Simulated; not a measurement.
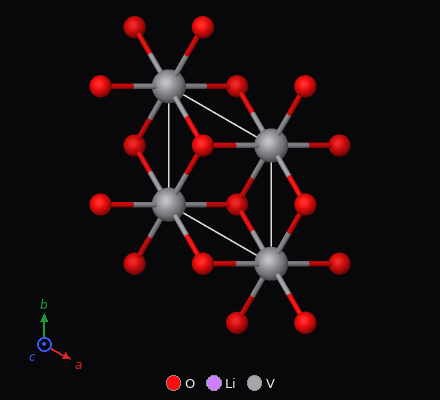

The structure, seen along [001]; the drawing may span several cells.

Given this structure, coordinates from a relaxation (final pressure about -3 GPa) with DFT, PAW plane waves, pbe; the starting structure was generated, so it need not be a known form of this composition, written in its standard cell:

```
O Li V
1.0
     2.81647    0.00000    0.00000
    -1.40823    2.43913    0.00000
     0.00000    0.00000    5.11426
O Li V
2 1 1
Direct
  0.33333 0.66667 0.23522
  0.66667 0.33333 0.76478
  0.00000 0.00000 0.50000
  0.00000 0.00000 0.00000
```

**Predict the [001] zone-axis pattern (200 kV, kinematic, B = 0.3 Å²).**

The spots form a hexagonal net with both shortest vectors at d = 2.44 Å, 60.0° apart. They are 1 -1 0 and 1 0 0. The pattern has symmetry 6mm. No reflection of this zone is absent.

Strongest reflections with d > 0.80 Å, one of each family (|F|² from tabulated Gaussian fits of the electron scattering factors, times a small damping for the curvature of the Ewald sphere):

| hkl | d (Å) | I (strongest = 100) |
| --- | --- | --- |
| 2 -1 0 | 1.408 | 100 |
| 1 0 0 | 2.439 | 52 |
| 3 0 0 | 0.813 | 18 |
| 2 0 0 | 1.220 | 9 |
| 3 -1 0 | 0.922 | 4 |

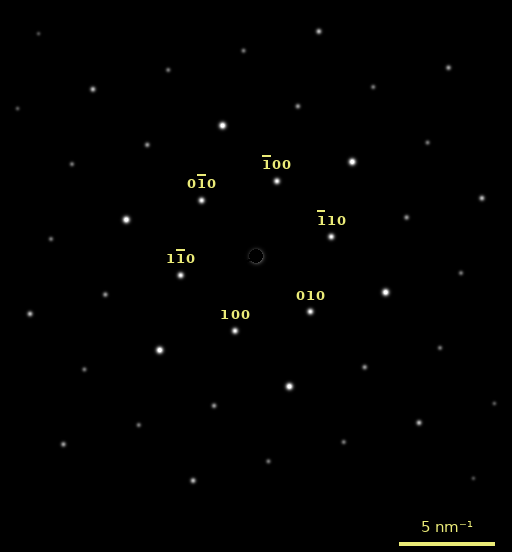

Calculated pattern, seen from the source side with [001] pointing towards the source.

The run behind this (4 atoms in its input) took 12 s on 2 threads of Intel Xeon 6975P-C (Granite Rapids). Launch command: `dft run input.yaml --threads 2 --pin off --max-ram 3584MiB --backend cpu --events-out ev --progress --plain --runs-dir out`. The host was shared, and the program was a development build.
